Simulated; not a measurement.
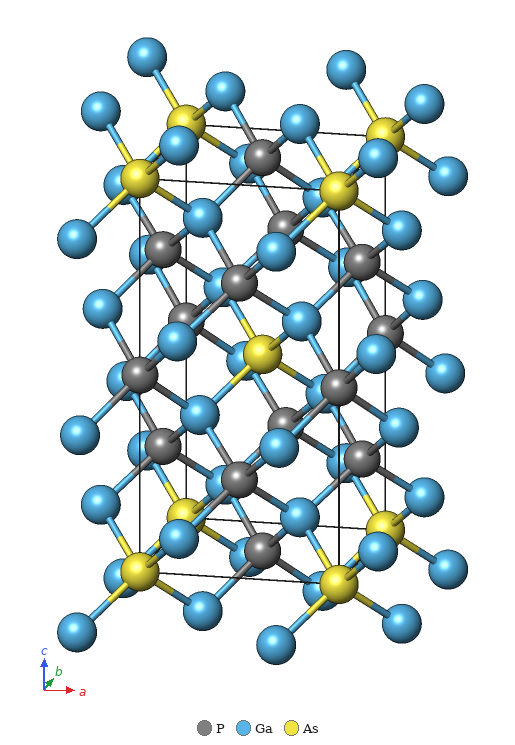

A ball-and-stick picture of a crystal structure, seen slightly off an axis. The conventional unit cell is outlined; an atom on or near a face, edge or corner is repeated at each equivalent position. Outside the box, the atoms bonded to those within are drawn.

Ga$_{4}$AsP$_{3}$, space group I-42m (No. 121), a = 5.50 Å, b = 5.50 Å, c = 11.01 Å, α = 90.00°, β = 90.00°, γ = 90.00°.

Calculation details: unnamed code, DFT, PBE, plane waves, PAW; an energy cutoff of 420 eV, k-points about 0.27 Å⁻¹ apart, Fermi-Dirac smearing of 0.02 eV, no spin polarisation.

**What is the band gap, if any?**

A semiconductor at this level, with a gap of 1.45 eV, indirect, though the smallest direct gap is only 4 meV larger.

**State the hydrostatic pressure.**

The computed pressure is 2.6 GPa (compressed: it would expand).

Starting structure: a structure type filled with these elements by a generator (whether the compound takes this form wasn't checked). Earlier steps of the study may have refined or changed the cell and positions. An electronic-structure calculation with the program was run on it.

Run time: the PBE band structure behind this (8 atoms in its input) needed 13 s of wall time on 4 threads of Arm Neoverse V2, with a peak memory of 0.75 GiB. The command was `dft run input.yaml --threads 4 --pin off --max-ram 6451MiB --backend cpu --events-out ev --progress --plain --runs-dir out`. The host was shared with other jobs. The program was a development build.
